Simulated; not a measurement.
Band-structure calculation, with input and output: SnS₂

The run: band-structure calculation of SnS₂ (R3m, 3 atoms in the cell). Method and program: DFT, r2SCAN, plane waves, PAW, no spin polarisation.

The structure was built on a prototype by a generator. The geometry comes from this level: r2scan-rvv10 (a point of a series of strains). It belongs to a series of runs on one base structure; here: epitaxial_xy strain -0.3%.

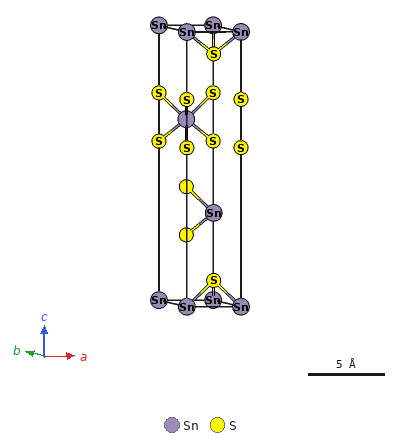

Figure 1. The structure as given in the input (ball-and-stick view of the cell 3 times as large as that of the calculation, set on its symmetry axes, seen at an oblique angle).

### Input
```yaml
crystal:
  lattice:
    - [1.7832780039, 1.0295760356, 6.0917851729]
    - [-1.7832780039, 1.0295760356, 6.0917851729]
    - [0.0, -2.0591520712, 6.0917851729]
  atoms:
    - { symbol: Sn, position: [-3.952e-07, -3.952e-07, -3.952e-07] }
    - { symbol: S, position: [0.421036772, 0.421036772, 0.421036772] }
    - { symbol: S, position: [0.24563029, 0.24563029, 0.24563029] }
kpoints:
  mp_grid: { grid: [8, 8, 8] }
  band_path:
    path:
      - [0.0, 0.0, 0.0]
      - [-0.5, -0.5, -0.5]
      - [-0.5, -0.1859108962, -0.8140891038]
      - [-0.1859108962, 0.1859108962, -0.5]
      - [0.0, 0.0, -0.5]
      - [0.0, 0.3429554481, -0.3429554481]
      - [-0.3429554481, 0.0, -0.6570445519]
      - [-0.5, 0.0, -0.5]
      - [0.0, 0.182292, -0.1875]
      - [0.205729, 0.205729, -0.325521]
    npoints: 1
hamiltonian:
  xc: r2scan
scf:
  occupations: { method: fixed }
  n_extra_bands: 4
output:
  forces: true
  stress: true
  eigenvalues: true
  write_density: true
  write_potential: true
  elf: true
  volumetric_format: npy
```

Machine: 4 threads of Arm Neoverse V1, 24 GiB of memory available, shared host.

Launched with:
```bash
dft run input.yaml --threads 4 --pin off --max-ram 3686MiB --backend cpu --events-out ev --progress --plain --runs-dir out
```

### Log
```
basis.fft_grid_basis auto: the FFT boxes are laid along the combinations [[1, -1, 0], [0, 1, 0], [0, -1, 1]] of the cell's own vectors, 3.567, 6.430 and 3.567 Å long. The dense box has 27×48×27 points. Along the cell's own vectors, as sized, it would have 48×48×48, 3.16 times as many. Of the 6 symmetry operations that the crystal satisfies within crystal.symmetry.tolerance (time reversal apart; of a slab, those that keep its plane) the dense box along the cell's own vectors carries 6, and the one as laid loses 4 of those. basis.fft_grid_basis: typed keeps the cell's own vectors: state it where this run's energies or levels are differenced outside the engine with another run's, or held beside a run that keeps those vectors. Those combinations have planes normal to reciprocal vector 3, as the cell's own vectors have. Each planar average written beside output.write_density, output.write_potential has a row for each plane of the box: 27. The volumetric files lie along those combinations, not along the cell's own vectors: a cube or XSF file states them, and fields.json those of NumPy files.
scf.n_extra_bands = 4 over 13 filled bands (N_el = 26.0): the run solves 17 bands
Engine: dft, aarch64-unknown-linux-gnu
Pseudopotentials: kind: paw
Pseudopotential: Sn, paw, valence charge 14, recommended cutoff 500 eV (meta_gga), Sn.paw
Pseudopotential: S, paw, valence charge 6, recommended cutoff 500 eV (meta_gga), S.paw
Functional definition: r2SCAN
  parameter k0 = 0.174
  parameter k1 = 0.065
  parameter a1 = 4.9479
  exchange = r2scan_x(k0 = k0, k1 = k1, a1 = a1)
  correlation = r2scan_c
Crystal: 3 atoms, lattice volume = 67.108 Å³
Basis set: ecut = 500 eV, 1733 PW (Γ), FFT grids on a1−a2, a2, −a2+a3, exchange–correlation on 108×192×108 points (64 copies of the dense FFT grid, shifted against one another)
Bands: 17, of which v1, the nominal top of the filled ones, is band 13 counted from 1 (12 counted from 0)
Symmetry: 6 space group operations
Space group: R3m (ITA 160), of the structure as read, at distance tolerance 4.1e-5 Å
k-points: 65 of 512 (time reversal used)
Non-local potential: Sn, projectors of the file, l = 0: 2, l = 1: 2, l = 2: 2, l = 3: 2
Non-local potential: S, projectors of the file, l = 0: 2, l = 1: 2, l = 2: 2
PAW form: soft (Blöchl's): semilocal exchange-correlation on the pseudo side does not see the compensation charge
PAW frozen core: Sn, regenerated for the run's functional (the file was generated under x = pbe(κ = 0.804, μ = 0.2195149727645171), c = pbe(β = 0.06672455060314922))
PAW frozen core: S, regenerated for the run's functional (the file was generated under x = pbe(κ = 0.804, μ = 0.2195149727645171), c = pbe(β = 0.06672455060314922))
PAW one-centre angular grid: Sn, 590 points (default); XC on 249 of its mesh's 2787 points in the sphere
PAW one-centre angular grid: S, 302 points (default); XC on 160 Gauss nodes
Initial density: superposition of atomic densities (neutral atoms: chi_scale 0, normalization atom), corrected by the library's trained network
Initial wavefunctions: pseudopotential atomic-orbital guess
Functional: x = r2scan, c = r2scan; τ floored in thin density (d = 2e-4 eV/Å³)
SCF iter   1: F=—  HF=-7850.754492 eV  |F-HF|=—  |Δ(HF+E_count)|=         —  Δρ=7.01e-3  dr2=3.51e-2  dr2_τ=1.70e-2  ethr=1.77e-3  ⟨swp⟩=5.0  Hψ=5213  notcnv=0  defer=124
preconditioner: auto → none  [insulator: Δε(μ)=0.919 eV  Ē_g=16.421 eV  n_scr=16 (ndim 8)  ℏωp=23.1 eV  f_vac=0.016  ε∞_Penn≈3.0]
SCF iter   2: F=—  HF=-7850.788406 eV  |F-HF|=—  |Δ(HF+E_count)|=   3.39e-2  Δρ=3.71e-3  dr2=1.20e-2  dr2_τ=2.78e-4  ethr=1.35e-4  ⟨swp⟩=2.7  Hψ=2336  notcnv=0  defer=126
SCF iter   3: F=—  HF=-7850.787063 eV  |F-HF|=—  |Δ(HF+E_count)|=   1.34e-3  Δρ=2.03e-3  dr2=3.13e-3  dr2_τ=7.09e-5  ethr=4.61e-5  ⟨swp⟩=2.6  Hψ=1643  notcnv=0  defer=127
SCF iter   4: F=—  HF=-7850.786973 eV  |F-HF|=—  |Δ(HF+E_count)|=   8.96e-5  Δρ=8.23e-4  dr2=4.18e-4  dr2_τ=4.41e-6  ethr=1.20e-5  ⟨swp⟩=2.4  Hψ=1387  notcnv=0  defer=128
SCF iter   5: F=—  HF=-7850.787005 eV  |F-HF|=—  |Δ(HF+E_count)|=   3.21e-5  Δρ=1.87e-4  dr2=2.25e-5  dr2_τ=2.54e-7  ethr=1.61e-6  ⟨swp⟩=2.7  Hψ=1647  notcnv=0  defer=121
SCF iter   6: F=—  HF=-7850.787008 eV  |F-HF|=—  |Δ(HF+E_count)|=   2.56e-6  Δρ=3.55e-5  dr2=1.35e-6  dr2_τ=5.21e-8  ethr=8.65e-8  ⟨swp⟩=2.0  Hψ=1431  notcnv=0  defer=3
SCF iter   7: F=-7850.787008 eV  HF=-7850.787008 eV  |F-HF|=2.32e-8  |Δ(HF+E_count)|=   5.25e-9  Δρ=1.01e-5  dr2=9.85e-8  dr2_τ=5.44e-9  ethr=3.85e-10  ⟨swp⟩=9.5  Hψ=9426  notcnv=0
SCF 1 converged in 7 iterations: F = -7850.787008 eV  dr2 = 9.85e-8
  greatest PAW one-centre occupation: 0.993 electrons in one spin orbital (limit 2), on the Sn atom at site 0 (counted from 0), in its partial waves of l = 2
NSCF: frozen V_eff on 10 k-points
SCF converged after 7 iterations
Free energy (F): -7850.787008 eV
Harris-Foulkes:  -7850.787008 eV  (|F-HF|=2.32e-8)
Internal energy: -7850.787008 eV  (E = F + TS)
E sigma→0 (E₀):  -7850.787008 eV
Fermi energy:    6.971406 eV
--- Per-component energies (eV) ---
  E_band       = -129.626923
  E_kinetic    = 399.678009
  E_local      = -1555.057593  (includes V_loc(G=0)·N_el)
  E_nonlocal   = 26.126298
  E_hartree    = 829.071670
  E_xc         = -555.579983
  E_vxc        = -290.054568  (∫ρ·V_xc dr)
  E_paw        = -5384.478672  (= ΣΔE_a)
  E_vpaw       = -383.599247  (= ΣTr[D̂ρ^β])
  E_aug_tail   = 0.000002  (compensation charges beyond the density's cutoff)
  E_vtau       = 15.137517  (kinetic-family band-sum trace: ∫τ·v_τ [+ j·A + Jᵃ·Aᵃ] dr)
  E_ewald      = -1611.062525
  E_core_change = 0.515786  (= ΣΔE_core)
  E_smearing   = -0.000000  (= −TS)
  E_closure    = -0.000000  (closes the sum)
  Σ components = -7850.787008   (vs F -7850.787008, Δ=0.00e0)
--- Forces (eV/Å), atoms counted from 1 ---
  atom   1  Sn    -0.00000000     0.00000000    -0.00002336
  atom   2  S      0.00000000    -0.00000000    -0.04351802
  atom   3  S      0.00000000     0.00000000     0.04338016
  max |Σ_I F_I| component: 1.61e-4 eV/Å
--- Stress (GPa, compression-positive) ---
        1.640742       0.000000      -0.000000
        0.000000       1.640742       0.000000
       -0.000000       0.000000       0.878934
  P = ⅓ Tr σ = 1.3868 GPa (13.868 kbar)
--- Band table (eV; the first three rows and the last of 65) ---
  k-point 0: bands = ["-15.3457", "-15.3457", "-15.2383", "-15.2210", "-15.2210", "-7.8597", "-5.8117", "0.1832", "6.0483", "6.0483", "6.3690", "6.7112", "6.7112", "7.9846", "12.4065", "12.4065", "12.4815"]
  k-point 1: bands = ["-15.3504", "-15.3317", "-15.2348", "-15.2300", "-15.2235", "-7.6687", "-5.6739", "0.3014", "4.6726", "5.6083", "5.7564", "6.5818", "6.7956", "8.8868", "11.7228", "12.7579", "13.0166"]
  k-point 2: bands = ["-15.3634", "-15.2975", "-15.2674", "-15.2295", "-15.2086", "-7.1344", "-5.3134", "0.4197", "2.9598", "4.2478", "5.1670", "6.2913", "6.8301", "8.9867", "10.8404", "13.0489", "13.2933"]
  k-point 64: bands = ["-15.3457", "-15.3457", "-15.2381", "-15.2210", "-15.2210", "-7.6570", "-6.2413", "1.3501", "4.2779", "5.9185", "5.9185", "6.8928", "6.8928", "9.0671", "12.2126", "12.3173", "12.3173"]
```

### File bands.tsv
```
# k_distance	band_0	band_1	band_2	band_3	band_4	band_5	band_6	band_7	band_8	band_9	band_10	band_11	band_12	band_13	band_14	band_15	band_16
# fermi_ev = 6.971406
# lock_threshold_ev = 1e-6
# [0, 0, 0] at k_distance = 0.000000
# [-0.5, -0.5, -0.5] at k_distance = 0.515710
# [-0.5, -0.1859108962, -0.8140891038] at k_distance = 1.622368
# [-0.1859108962, 0.1859108962, -0.5] at k_distance = 1.985680
# [0, 0, -0.5] at k_distance = 2.640717
# [0, 0.3429554481, -0.3429554481] at k_distance = 3.269565
# [-0.3429554481, 0, -0.6570445519] at k_distance = 3.618350
# [-0.5, 0, -0.5] at k_distance = 4.171679
# [0, 0.182292, -0.1875] at k_distance = 4.830193
# [0.205729, 0.205729, -0.325521] at k_distance = 5.436956
# levels_relative_to = fermi_ev
# free_energy_ev = -7850.787008
# largest_residual_norms_ev = 1.112e-3 1.175e-3 1.203e-3 1.213e-3 1.114e-3 1.345e-3 1.025e-3 2.160e-3 1.418e-3 1.774e-3 1.535e-3 7.122e-4 9.202e-4 1.262e-3 1.588e-3 1.761e-3 1.989e-3
0.000000	-22.317129	-22.317129	-22.209710	-22.192434	-22.192434	-14.831112	-12.783151	-6.788174	-0.923100	-0.923100	-0.602378	-0.260251	-0.260251	1.013198	5.435114	5.435114	5.510123
0.515710	-22.317132	-22.317132	-22.209533	-22.192421	-22.192421	-14.628373	-13.212743	-5.621309	-2.693464	-1.052902	-1.052902	-0.078645	-0.078645	2.095711	5.241185	5.345888	5.345888
1.622368	-22.304127	-22.272764	-22.257028	-22.232716	-22.149932	-12.673259	-11.620719	-7.487398	-4.989125	-4.043845	-3.472314	-2.405236	-0.553487	1.861751	3.101126	7.140283	7.771150
1.985680	-22.304127	-22.272764	-22.257028	-22.232716	-22.149932	-12.673259	-11.620719	-7.487398	-4.989125	-4.043845	-3.472314	-2.405236	-0.553487	1.861751	3.101126	7.140283	7.771150
2.640717	-22.355091	-22.283548	-22.220003	-22.209278	-22.148636	-13.015420	-11.685029	-7.792278	-4.591534	-3.919277	-2.473838	-1.043112	-0.547208	1.001147	2.825950	5.179253	6.487921
3.269565	-22.302752	-22.272614	-22.257911	-22.233330	-22.149924	-12.668449	-11.602445	-7.483445	-5.011490	-4.101279	-3.429454	-2.487588	-0.501624	1.837987	3.189024	6.974323	7.829043
3.618350	-22.302752	-22.272614	-22.257911	-22.233330	-22.149924	-12.668449	-11.602445	-7.483445	-5.011490	-4.101279	-3.429454	-2.487588	-0.501624	1.837987	3.189023	6.974323	7.829043
4.171679	-22.355086	-22.283757	-22.220004	-22.209235	-22.148557	-12.914053	-11.847752	-7.740976	-4.649082	-3.659340	-2.668698	-1.056498	-0.658905	1.370920	3.246038	5.167903	5.707014
4.830193	-22.328734	-22.262616	-22.253834	-22.209642	-22.165966	-13.713518	-12.011163	-6.677726	-4.286315	-3.377559	-2.998847	-1.268116	0.038997	2.442952	4.292186	5.308120	6.559661
5.436956	-22.354683	-22.282786	-22.220949	-22.209102	-22.149208	-12.994794	-11.776604	-7.761913	-4.382571	-3.961656	-2.536043	-0.902073	-0.618113	0.846515	3.027867	5.179286	6.205313
```

### File rho_z.tsv
```
# z_ang	rho[e/angstrom^3]
# format = dft-planar-average/11
# lattice	1.783278004	1.029576036	6.091785173
# lattice	-1.783278004	1.029576036	6.091785173
# lattice	0.000000000	-2.059152071	6.091785173
# sites	3
# site	50	0.000000000	0.000000000	-0.000007222
# site	16	0.000000000	0.000000000	7.694596695
# site	16	0.000000000	0.000000000	4.488980876
0.000000	7.071108e-1
0.238163	7.100437e-1
0.476325	6.658960e-1
0.714488	5.963314e-1
0.952651	5.252230e-1
1.190814	4.684671e-1
1.428976	4.308692e-1
1.667139	4.087797e-1
1.905302	3.947224e-1
2.143464	3.815245e-1
2.381627	3.649224e-1
2.619790	3.442119e-1
2.857952	3.210176e-1
3.096115	2.971478e-1
3.334278	2.730939e-1
3.572441	2.482611e-1
3.810603	2.224946e-1
4.048766	1.974020e-1
4.286929	1.765207e-1
4.525091	1.646967e-1
4.763254	1.676596e-1
5.001417	1.918689e-1
5.239579	2.435475e-1
5.477742	3.257213e-1
5.715905	4.334195e-1
5.954068	5.500695e-1
6.192230	6.497506e-1
```

### File v_z.tsv
```
# z_ang	v_es[eV]	v_tot[eV]
# format = dft-planar-average/11
# xc	r2scan
# density_cutoff_ev	2000
# datasets	Sn=:simpson_from_first_knot:soft:shift=0	S=:simpson_from_first_knot:soft:shift=0
# lattice	1.783278004	1.029576036	6.091785173
# lattice	-1.783278004	1.029576036	6.091785173
# lattice	0.000000000	-2.059152071	6.091785173
# sites	3
# site	50	0.000000000	0.000000000	-0.000007222
# site	16	0.000000000	0.000000000	7.694596695
# site	16	0.000000000	0.000000000	4.488980876
0.000000	7.332994e0	-4.094830e0
0.238163	6.432054e0	-5.407671e0
0.476325	5.254763e0	-6.860787e0
0.714488	4.034993e0	-8.199898e0
0.952651	2.930599e0	-9.316594e0
1.190814	2.008544e0	-1.024165e1
1.428976	1.347852e0	-1.087019e1
1.667139	1.050151e0	-1.106604e1
1.905302	1.150725e0	-1.082440e1
2.143464	1.569399e0	-1.022042e1
2.381627	2.198643e0	-9.370827e0
2.619790	3.003967e0	-8.280804e0
2.857952	3.953843e0	-6.948126e0
3.096115	4.925039e0	-5.530410e0
3.334278	5.802408e0	-4.167077e0
3.572441	6.573008e0	-2.951696e0
3.810603	7.287226e0	-1.842596e0
4.048766	7.902438e0	-8.358261e-1
4.286929	8.243859e0	-1.695229e-1
4.525091	8.220124e0	7.105916e-2
4.763254	7.948694e0	-4.870009e-2
5.001417	7.662545e0	-4.320492e-1
5.239579	7.526733e0	-8.949484e-1
5.477742	7.577499e0	-1.350518e0
5.715905	7.745776e0	-1.806652e0
5.954068	7.887144e0	-2.328020e0
6.192230	7.808672e0	-3.061438e0
```

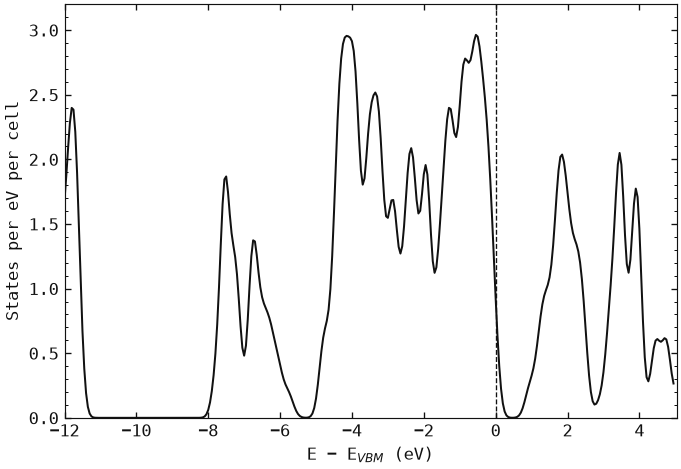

Figure 2. Density of states (the curve is built from the levels of the k mesh with Gaussians 0.3 eV wide, which also blur the band edges), with energies from the valence-band top. There is a gap of 0.90 eV on the k-point mesh. Small ripples come from the finite k-point mesh.

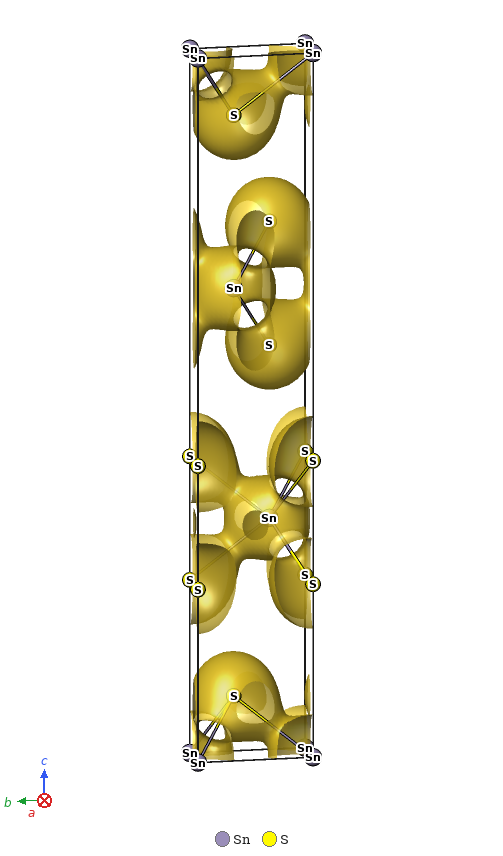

Figure 3. Isosurface of the valence charge density (pseudo) at 0.3 e/Å³ (yellow), seen at an oblique angle. Sticks mark near contacts. The outline is the cell set on symmetry axes. At this value the density is joined into sheets; it holds about 80 % of the electrons treated as valence (semicore included). On the grid the lowest density along these lines, outside the cores, is 0.42 e/Å³ (Sn–S, 2.61 Å). The fields are those of the smooth PAW valence density.

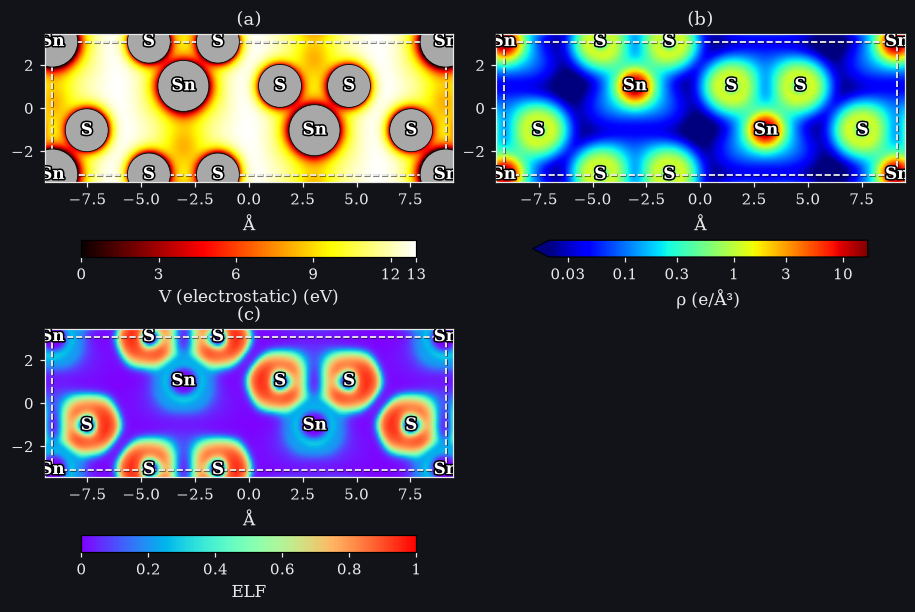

Figure 4. (a) electrostatic potential energy of an electron; (b) valence pseudo-density; (c) electron localisation function on the (110) plane of the conventional cell. Grey discs, where drawn, cover atomic cores. The plane passes through Sn and S nuclei. Sn–S (2.61 Å): the density is about 0.43 e/Å³ at the midpoint; the ELF is about 0.60 at the midpoint. Away from the nuclei the density in this plane falls to 0.01 e/Å³ at its lowest. Outside the cores the potential energy rises away from the atoms and is highest about 2.4 Å from the nearest atoms; outside the discs it spans about 12 eV, and its zero is arbitrary.

### Key numbers

```json
{"quantity": "outcome", "value": "converged"}
{"quantity": "space group (tolerance 0.01 Å)", "value": "R3m (160)"}
{"quantity": "electrons treated", "value": "26"}
{"quantity": "free energy", "value": "−7850.7870 eV"}
{"quantity": "Fermi energy", "value": "6.971 eV"}
{"quantity": "gap on the k-point mesh", "value": "0.90 eV"}
{"quantity": "pressure", "value": "1.39 GPa"}
{"quantity": "largest force (length of the vector)", "value": "0.044 eV/Å"}
{"quantity": "wall time", "value": "6.6 s (CPU time 25 s)"}
{"quantity": "peak memory", "value": "0.55 GiB"}
```
